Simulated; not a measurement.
**Run report: CdO, band-structure calculation (part 2 of 2)**

The same run, continued: CdO (P6₃mc, 4 atoms in the cell); DFT, HSE06, plane waves, PAW, no spin polarisation; cutoff 420 eV, 6×6×4 k-mesh, Fermi–Dirac smearing of 0.02 eV. The structure was built on a prototype by a generator. The geometry comes from this level: r2SCAN (a point of a series of strains). It belongs to a series of runs on one base structure; here: epitaxial_xy strain +1.5%.

Geometry of the input (Å; fractional positions):
```
3.7048  0.0000  0.0000
-1.8524  3.2085  0.0000
0.0000  0.0000  5.4204
Cd 0.3333  0.6667  -0.0195
Cd 0.6667  0.3333  0.4805
O  0.3333  0.6667  0.3945
O  0.6667  0.3333  0.8945
```

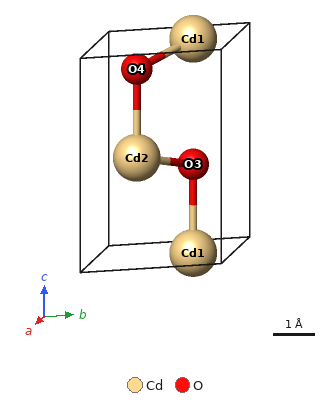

Figure 1. The structure (ball-and-stick view of the cell of the calculation, seen slightly off an axis; atoms are numbered from 1 in the order of the input).

Log, continued:
```
SCF iter   1: F=—  HF=-17649.673338 eV  |F-HF|=—  |Δ(HF+E_count)|=         —  Δρ=1.12e-2  dr2=9.37e-2  ethr=1.77e-4  ⟨swp⟩=4.1  Hψ=2827  notcnv=0
preconditioner: auto → none  [insulator: Δε(μ)=1.132 eV  Ē_g=15.140 eV  σ=0.020 eV  W_gap=1.00  n_scr=22 (ndim 8)  ℏωp=27.8 eV  f_vac=0.130  D(μ)=0.00/eV (n_scr^D=0)]
SCF iter   2: F=—  HF=-17649.671799 eV  |F-HF|=—  |Δ(HF+E_count)|=   1.54e-3  Δρ=6.78e-3  dr2=1.24e-2  ethr=1.68e-4  ⟨swp⟩=3.7  Hψ=1597  notcnv=0
SCF iter   3: F=—  HF=-17649.670307 eV  |F-HF|=—  |Δ(HF+E_count)|=   1.49e-3  Δρ=2.61e-3  dr2=1.64e-3  ethr=2.29e-5  ⟨swp⟩=2.6  Hψ=1321  notcnv=0  defer=2
SCF iter   4: F=—  HF=-17649.670044 eV  |F-HF|=—  |Δ(HF+E_count)|=   2.63e-4  Δρ=1.02e-3  dr2=5.22e-4  ethr=3.13e-6  ⟨swp⟩=3.1  Hψ=1679  notcnv=0
SCF iter   5: F=—  HF=-17649.669873 eV  |F-HF|=—  |Δ(HF+E_count)|=   1.71e-4  Δρ=2.34e-4  dr2=2.38e-5  ethr=9.99e-7  ⟨swp⟩=2.6  Hψ=1216  notcnv=0
SCF iter   6: F=-17649.669867 eV  HF=-17649.669870 eV  |F-HF|=2.45e-6  |Δ(HF+E_count)|=   2.89e-6  Δρ=4.73e-5  dr2=1.53e-6  ethr=4.53e-8  ⟨swp⟩=3.8  Hψ=1642  notcnv=0
SCF 2 stopped early in 6 iterations: F = -17649.669867 eV  dr2 = 1.53e-6
  Residual-converged pass: ⟨swp⟩=3.6  Hψ=1677  notcnv=0  max |occ|·‖R‖ = 5.2e-6 eV (tolerance 6.7e-6 eV)  dr2=1.51e-6  dr2_onsite=8.78e-8  max |Δocc| = 1.4e-17
  greatest PAW one-centre occupation: 1.001 electrons in one spin orbital (limit 2), on the Cd atom at site 0 (counted from 0), in its partial waves of l = 1
hybrid outer 1: dexx = +2.722e-2 eV, tail = 7.19e-5 eV
Exchange kernel: α = 0.2500, screened, ω = 0.2079 Å⁻¹, Wigner–Seitz truncation, v(0) = 1046.2858 eV·Å³, q-mesh 6×6×4, nearest image of the exchange supercell L = 21.68 Å, pair-density grid 20×20×30, without the augmentation charges, whose exchange is taken in its separable form by FFT convolution over the k-point mesh (sized by the pseudopotential files, 24×24×40 at the most), smooth part of the exact exchange by density-matrix convolution
Frozen-core exchange: fock
SCF iter   1: F=—  HF=-17649.669749 eV  |F-HF|=—  |Δ(HF+E_count)|=         —  Δρ=7.02e-5  dr2=1.65e-6  ethr=6.92e-7  ⟨swp⟩=3.3  Hψ=1501  notcnv=0
preconditioner: auto → none  [insulator: Δε(μ)=1.143 eV  Ē_g=15.078 eV  σ=0.020 eV  W_gap=1.00  n_scr=22 (ndim 8)  ℏωp=27.8 eV  f_vac=0.142  D(μ)=0.00/eV (n_scr^D=0)]
SCF iter   2: F=—  HF=-17649.669750 eV  |F-HF|=—  |Δ(HF+E_count)|=   8.86e-7  Δρ=3.60e-5  dr2=2.83e-7  ethr=2.89e-9  ⟨swp⟩=4.0  Hψ=1794  notcnv=0
SCF iter   3: F=—  HF=-17649.669750 eV  |F-HF|=—  |Δ(HF+E_count)|=   5.04e-8  Δρ=1.78e-5  dr2=5.81e-8  ethr=5.16e-10  ⟨swp⟩=2.5  Hψ=1222  notcnv=0  defer=6
SCF iter   4: F=—  HF=-17649.669750 eV  |F-HF|=—  |Δ(HF+E_count)|=   1.01e-8  Δρ=7.38e-6  dr2=2.63e-8  ethr=1.11e-10  ⟨swp⟩=3.6  Hψ=1707  notcnv=0
SCF iter   5: F=-17649.669750 eV  HF=-17649.669750 eV  |F-HF|=1.14e-9  |Δ(HF+E_count)|=   1.03e-8  Δρ=1.91e-6  dr2=1.37e-9  ethr=4.96e-11  ⟨swp⟩=3.1  Hψ=1298  notcnv=0
SCF 3 converged in 5 iterations: F = -17649.669750 eV  dr2 = 1.37e-9
  Residual-converged pass: ⟨swp⟩=3.5  Hψ=1653  notcnv=0  max |occ|·‖R‖ = 2.7e-7 eV (tolerance 2.7e-7 eV)  dr2=1.19e-9  dr2_onsite=1.18e-10  max |Δocc| = 2.3e-22
  greatest PAW one-centre occupation: 1.001 electrons in one spin orbital (limit 2), on the Cd atom at site 1 (counted from 0), in its partial waves of l = 1
hybrid outer 2: dexx = +1.051e-6 eV, tail = 5.11e-8 eV, Δε = 3.92e-3 eV (about 1.20e-4 eV left of the loop's levels), ΔF = 3.79e-3 eV/Å (tail 9.01e-4)
NSCF: frozen V_eff on 7 k-points
hybrid SCF converged: 2 outer / 11 inner (+7 warm-up), last move |dexx| = 1.05e-6 eV, tail = 5.11e-8 eV
Stability not checked: this state was not tested for a lower state beside it, because the functional holds exact exchange (a hybrid, or Hartree-Fock), whose exchange loop this test does not read (fock_operator; see scf.lower_state_search)
Free energy (F): -17649.669750 eV
Frozen-core exchange: fock
Harris-Foulkes:  -17649.669750 eV  (|F-HF|=1.14e-9)
Internal energy: -17649.669750 eV  (E = F + TS)
E sigma→0 (E₀):  -17649.669750 eV
Fermi energy:    8.641968 eV
--- Per-component energies (eV) ---
  E_band       = -1014.388402
  E_kinetic    = 1362.453570
  E_local      = -7274.707229  (includes V_loc(G=0)·N_el)
  E_nonlocal   = 166.404331
  E_hartree    = 3333.431489
  E_xc         = -399.111400
  E_vxc        = -498.908051  (∫ρ·V_xc dr)
  E_exx        = -215.205031  (= α·E_x^exact, valence–valence)
  E_paw        = -8380.115206  (= ΣΔE_a)
  E_vpaw       = -1006.093708  (= ΣTr[D̂ρ^β])
  E_aug_tail   = 0.004740  (compensation charges beyond the density's cutoff)
  E_ewald      = -6241.567696
  E_core_change = -1.257330  (= ΣΔE_core)
  E_smearing   = -0.000000  (= −TS)
  E_closure    = 0.000013  (closes the sum)
  Σ components = -17649.669750   (vs F -17649.669750, Δ=0.00e0)
--- Forces (eV/Å), atoms counted from 1 ---
  atom   1  Cd     0.00000000    -0.00000000     0.03214778
  atom   2  Cd    -0.00000000     0.00000000     0.03214778
  atom   3  O      0.00000000     0.00000000    -0.03205642
  atom   4  O      0.00000000     0.00000000    -0.03205642
  max |Σ_I F_I| component: 1.83e-4 eV/Å
--- Stress (GPa, compression-positive) ---
       -0.337964       0.000000       0.000000
        0.000000      -0.337964       0.000000
        0.000000       0.000000       0.619404
  P = ⅓ Tr σ = -0.0188 GPa (-0.188 kbar)
--- Band table (eV; the first three rows and the last of 21) ---
  k-point 0: bands = ["-96.7765", "-96.7758", "-56.5694", "-56.5595", "-56.5279", "-56.5279", "-56.5257", "-56.5257", "-10.3764", "-10.0241", "0.1799", "0.1799", "0.3101", "0.3101", "0.5021", "0.9403", "0.9403", "1.2610", "1.2610", "1.5546", "4.0292", "7.3814", "7.3814", "7.7307", "8.0632", "8.0632", "9.2064", "13.6820", "16.9653", "21.0213", "21.0213"]
  k-point 1: bands = ["-96.7764", "-96.7759", "-56.5680", "-56.5610", "-56.5276", "-56.5276", "-56.5260", "-56.5260", "-10.3170", "-10.0670", "0.1737", "0.1737", "0.2677", "0.2677", "0.4875", "1.0124", "1.0124", "1.1061", "1.2373", "1.2373", "4.7357", "6.9761", "7.4891", "7.4891", "7.9720", "7.9720", "10.2827", "13.2083", "17.5195", "20.9516", "20.9516"]
  k-point 2: bands = ["-96.7761", "-96.7761", "-56.5645", "-56.5645", "-56.5268", "-56.5268", "-56.5268", "-56.5268", "-10.1838", "-10.1838", "0.1979", "0.1979", "0.1979", "0.1979", "0.6167", "0.6167", "1.1475", "1.1475", "1.1475", "1.1475", "5.9014", "5.9014", "7.7388", "7.7388", "7.7388", "7.7388", "11.9256", "11.9256", "19.2607", "19.2607", "21.0552"]
  k-point 20: bands = ["-96.7760", "-96.7760", "-56.5647", "-56.5647", "-56.5292", "-56.5292", "-56.5285", "-56.5285", "-9.9824", "-9.9824", "0.4298", "0.4298", "0.6948", "0.6948", "0.9589", "0.9589", "1.0309", "1.0309", "1.6160", "1.6160", "4.4483", "4.4483", "5.5410", "5.5410", "7.3539", "7.3539", "16.5633", "16.5633", "16.7472", "16.7472", "16.8482"]
```

File bands.tsv:
```
# k_distance	band_0	band_1	band_2	band_3	band_4	band_5	band_6	band_7	band_8	band_9	band_10	band_11	band_12	band_13	band_14	band_15	band_16	band_17	band_18	band_19	band_20	band_21	band_22	band_23	band_24	band_25	band_26	band_27	band_28	band_29	band_30
# fermi_ev = 8.641956
# lock_threshold_ev = 1e-6
# [0, 0, 0] at k_distance = 0.000000
# [0.5, 0, 0] at k_distance = 0.979156
# [0.3333333333, 0.3333333333, 0] at k_distance = 1.544473
# [0, 0, 0.5] at k_distance = 2.815004
# [0.5, 0, 0.5] at k_distance = 3.794160
# [0.3333333333, 0.3333333333, 0.5] at k_distance = 4.359476
# [0, 0, -0.03833] at k_distance = 5.650882
# levels_relative_to = fermi_ev
# free_energy_ev = -17649.669750
# largest_residual_norms_ev = 2.293e-4 2.347e-4 8.636e-5 2.834e-4 3.101e-4 3.262e-4 8.282e-5 8.632e-5 3.886e-4 5.141e-4 1.635e-3 1.793e-3 1.581e-3 2.120e-3 1.634e-3 2.364e-3 2.387e-3 1.767e-3 1.744e-3 1.745e-3 8.100e-4 1.274e-3 1.247e-3 1.248e-3 1.036e-3 1.159e-3 1.146e-3 1.184e-3 1.895e-3 2.235e-3 2.385e-3
0.000000	-105.418412	-105.417719	-65.211353	-65.201426	-65.169899	-65.169899	-65.167676	-65.167676	-19.018398	-18.666065	-8.462080	-8.462080	-8.331829	-8.331829	-8.139816	-7.701655	-7.701655	-7.380986	-7.380986	-7.087332	-4.612783	-1.260514	-1.260514	-0.911253	-0.578739	-0.578739	0.564461	5.040091	8.323374	12.379320	12.379320
0.979156	-105.418091	-105.417869	-65.207977	-65.204617	-65.172542	-65.171147	-65.171115	-65.168180	-18.718950	-18.609403	-8.291109	-8.157540	-7.820238	-7.781200	-7.769227	-7.645076	-7.534250	-7.360961	-7.321737	-7.229756	-4.354675	-3.860448	-2.924829	-2.688211	-1.615792	-1.546304	5.394352	6.654300	8.099148	8.585882	10.627249
1.544473	-105.417948	-105.417948	-65.206256	-65.206256	-65.172089	-65.171489	-65.171489	-65.168846	-18.643590	-18.643590	-8.279658	-7.957911	-7.957911	-7.750448	-7.678323	-7.678323	-7.567135	-7.371003	-7.068561	-7.068561	-4.034819	-3.903361	-3.903361	-2.303730	-2.176058	-2.176058	7.064535	7.064535	7.774163	9.100322	10.996453
2.815004	-105.418077	-105.418077	-65.206496	-65.206496	-65.168780	-65.168780	-65.168780	-65.168780	-18.825718	-18.825718	-8.444087	-8.444087	-8.444087	-8.444087	-8.025220	-8.025220	-7.494408	-7.494408	-7.494408	-7.494408	-2.740569	-2.740569	-0.903113	-0.903113	-0.903113	-0.903113	3.283596	3.283596	10.618762	10.618762	12.413245
3.794160	-105.417969	-105.417969	-65.206601	-65.206601	-65.171596	-65.171596	-65.169635	-65.169635	-18.645150	-18.645150	-8.312373	-8.312373	-7.953088	-7.953088	-7.721044	-7.721044	-7.470713	-7.470713	-7.269373	-7.269373	-4.369286	-4.369286	-2.070842	-2.070842	-1.434451	-1.434451	5.868584	5.868584	7.923604	7.923604	11.299307
4.359476	-105.417970	-105.417970	-65.206620	-65.206620	-65.171206	-65.171206	-65.170500	-65.170500	-18.624322	-18.624322	-8.212178	-8.212178	-7.947121	-7.947121	-7.683063	-7.683063	-7.611068	-7.611068	-7.025952	-7.025952	-4.193688	-4.193688	-3.101000	-3.101000	-1.288028	-1.288028	7.921350	7.921350	8.105286	8.105286	8.206284
5.650882	-105.418407	-105.417710	-65.211308	-65.201460	-65.169884	-65.169884	-65.167682	-65.167682	-19.016901	-18.667086	-8.462356	-8.462356	-8.332961	-8.332961	-8.140594	-7.699720	-7.699720	-7.381429	-7.381429	-7.102427	-4.591281	-1.257776	-1.257776	-0.941205	-0.580945	-0.580945	0.602936	5.028737	8.336227	12.376700	12.376700
```

File rho_z.tsv:
```
# z_ang	rho[e/angstrom^3]
# format = dft-planar-average/11
# lattice	3.704820696	0.000000000	0.000000000
# lattice	-1.852410348	3.208468839	0.000000000
# lattice	0.000000000	0.000000000	5.420403441
# sites	4
# site	48	-0.000000000	2.138979226	-0.105932940
# site	48	1.852410348	1.069489613	2.604268781
# site	8	-0.000000000	2.138979226	2.138584230
# site	8	1.852410348	1.069489613	4.848785951
0.000000	1.848414e0
0.135510	1.490369e0
0.271020	1.056644e0
0.406530	6.618475e-1
0.542040	3.763033e-1
0.677550	2.087166e-1
0.813061	1.276816e-1
0.948571	9.587335e-2
1.084081	9.137931e-2
1.219591	1.068341e-1
1.355101	1.440553e-1
1.490611	2.111662e-1
1.626121	3.243646e-1
1.761631	4.991782e-1
1.897141	7.384665e-1
2.032651	1.038920e0
2.168161	1.387460e0
2.303671	1.731948e0
2.439182	1.975848e0
2.574692	2.025764e0
2.710202	1.848414e0
2.845712	1.490369e0
2.981222	1.056644e0
3.116732	6.618475e-1
3.252242	3.763033e-1
3.387752	2.087166e-1
3.523262	1.276816e-1
3.658772	9.587335e-2
3.794282	9.137931e-2
3.929792	1.068341e-1
4.065303	1.440553e-1
4.200813	2.111662e-1
4.336323	3.243646e-1
4.471833	4.991782e-1
4.607343	7.384665e-1
4.742853	1.038920e0
4.878363	1.387460e0
5.013873	1.731948e0
5.149383	1.975848e0
5.284893	2.025764e0
```

Results in brief:

| quantity | value |
| --- | --- |
| outcome | converged |
| space group (tolerance 0.01 Å) | P6₃mc (186) |
| electrons treated | 52 |
| free energy | −17649.6698 eV |
| Fermi energy | 8.642 eV |
| gap on the k-point mesh | 1.14 eV |
| pressure | −0.02 GPa |
| largest force (length of the vector) | 0.032 eV/Å |
| hardware | 4 threads of Arm Neoverse N1, 98 GiB of memory available, shared host |
| wall time | 1.9 min (CPU time 6.5 min) |
| peak memory | 1.6 GiB |

Remarks:

Warnings of the run: the exchange loop's threshold is looser than advised for the stress; the SCF threshold is looser than advised for the printed stress.
